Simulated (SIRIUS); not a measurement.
# A series of single points on TiS

System: TiS (P-6m2, 2 atoms in the cell).
Method: Kohn-Sham DFT of a periodic cell, PBE, dojo-sr-pbe-0.4.1-standard, no spin polarisation (SIRIUS 7.10.0).

The 7 runs differ only in the geometry, by an even scaling of the cell at fixed fractional positions. The structure was built on a prototype by a generator; it need not be a known phase.

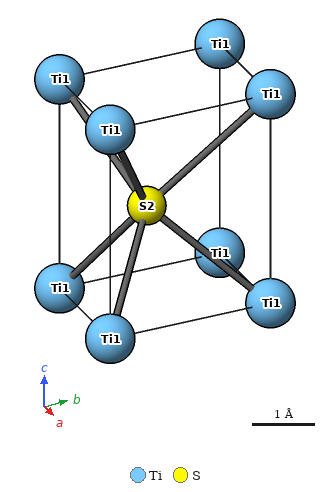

Figure 1. The structure of run 4 (ball-and-stick view of the cell of the calculation, seen slightly off an axis; atoms are numbered from 1 in the order of the input). An atom can appear more than once, as a periodic image.

### Input of run 4
```
{
  "control": {
    "processing_unit": "cpu",
    "verbosity": 2,
    "num_bands_to_print": 16,
    "print_forces": true,
    "print_stress": true
  },
  "parameters": {
    "electronic_structure_method": "pseudopotential",
    "xc_functionals": ["XC_GGA_X_PBE", "XC_GGA_C_PBE"],
    "gk_cutoff": 9.2,
    "pw_cutoff": 18.4,
    "ngridk": [9, 9, 8],
    "shiftk": [0, 0, 0],
    "smearing": "fermi_dirac",
    "smearing_width": 0.0018374661,
    "num_bands": 16,
    "num_mag_dims": 0,
    "num_dft_iter": 100,
    "energy_tol": 1e-08,
    "density_tol": 1e-06
  },
  "iterative_solver": {
    "type": "davidson",
    "min_tolerance": 1e-09,
    "tolerance_scale": [0.1, 0.25]
  },
  "mixer": {
    "type": "anderson",
    "beta": 0.7,
    "max_history": 8
  },
  "settings": {
    "tol_ne": 1e-10,
    "pseudo_grid_cutoff": 6.5
  },
  "unit_cell": {
    "lattice_vectors": [
      [6.819374862803, 0.0, 0.0],
      [-3.409687421953, 5.905751864611, 0.0],
      [0.0, 0.0, 6.65537199531]
    ],
    "atom_coordinate_units": "lattice",
    "atom_types": ["Ti", "S"],
    "atom_files": {
      "Ti": "Ti.json",
      "S": "S.json"
    },
    "atoms": {
      "Ti": [
        [0.0, 0.0, 0.0]
      ],
      "S": [
        [0.6666666667, 0.3333333333, 0.5]
      ]
    }
  }
}
```

Command:
```bash
upf_to_json Ti.upf
upf_to_json S.upf
OMP_NUM_THREADS=1 sirius.scf --input=sirius.json --output=out.json --task=0
```

Run 2 differs from it as follows:
```diff
-      [6.819374862803, 0.0, 0.0],
-      [-3.409687421953, 5.905751864611, 0.0],
-      [0.0, 0.0, 6.65537199531]
+      [6.727209850412, 0.0, 0.0],
+      [-3.363604915946, 5.825934622618, 0.0],
+      [0.0, 0.0, 6.565423509587]
```

### Results, with one run withheld

```tsv
run	volume per atom (Å³)	free energy per atom, from the lowest run given (meV)	pressure (GPa)
1	18.668	0.00	−19.37
2	19.065	?	?
3	19.462	100.01	−20.89
4	19.859	152.51	−21.46
5	20.257	206.30	−21.93
6	20.654	261.14	−22.31
7	21.051	316.82	−22.60
```

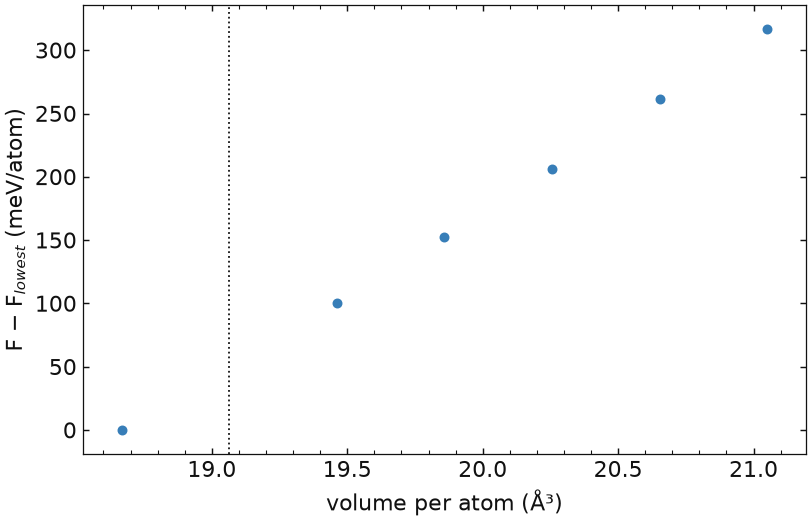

Figure 2. Free energy per atom of the runs given; the dotted line marks run 2.

Estimate the energy of run 2 from the others.

A cubic polynomial in V^(−2/3) (the Birch–Murnaghan form), fitted to the 6 runs given, misses them by at most 0.04 meV per atom. With x = V^(−2/3) − 0.13588 Å⁻², it reads F = 166.68 − 29675 x + 4.6166e+05 x² + 3.8849e+05 x³ (meV per atom). At run 2 it gives 49.12 meV per atom, and the run itself gives 49.06. The slope of the fit gives a pressure −dF/dV of −20.20 GPa there, and the run prints −20.20 GPa. The fit has no minimum inside this range.

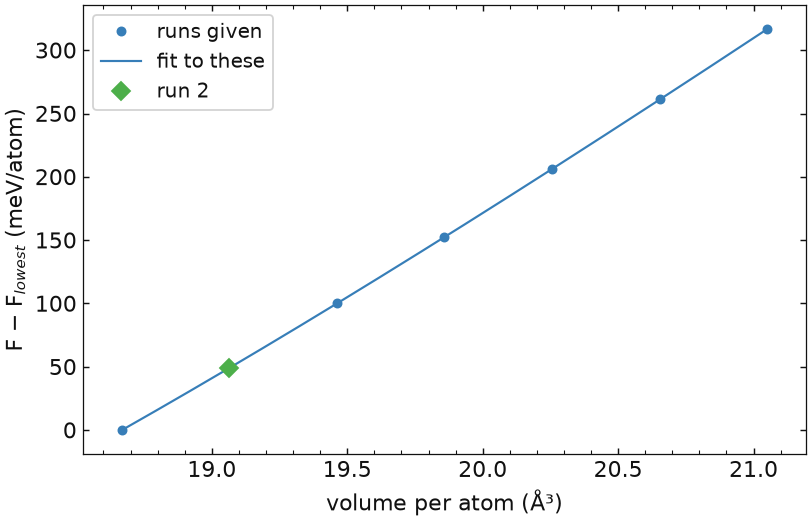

Figure 3. The fit and the withheld run.

### Some lines of the output (run 2)
```
[...]
[find] Total energy                   :     -70.47726409 (Ha),    -140.95452819 (Ry)
[find] Free energy (E-TS)             :     -70.47743302 (Ha),    -140.95486604 (Ry)
[find] Efermi                         :       0.36772543
[find] Total energy                   :     -70.47726405 (Ha),    -140.95452810 (Ry)
[find] Free energy (E-TS)             :     -70.47743311 (Ha),    -140.95486622 (Ry)
[find] Efermi                         :       0.36770143
[find] Total energy                   :     -70.47726408 (Ha),    -140.95452816 (Ry)
[find] Free energy (E-TS)             :     -70.47743313 (Ha),    -140.95486626 (Ry)
[find] Efermi                         :       0.36770235
[find] Total energy                   :     -70.47726411 (Ha),    -140.95452822 (Ry)
[find] Free energy (E-TS)             :     -70.47743314 (Ha),    -140.95486628 (Ry)
[find] Efermi                         :       0.36770880
[find] Total energy                   :     -70.47726410 (Ha),    -140.95452820 (Ry)
[find] Efermi                         :       0.36770662
```

Timing: 7 timed runs behind this (PBE single point; inputs of 2 atoms) needed 78 to 91 s of wall time each (median 83 s), on one thread of Arm Neoverse V1. The hosts were shared, so the times are rough.
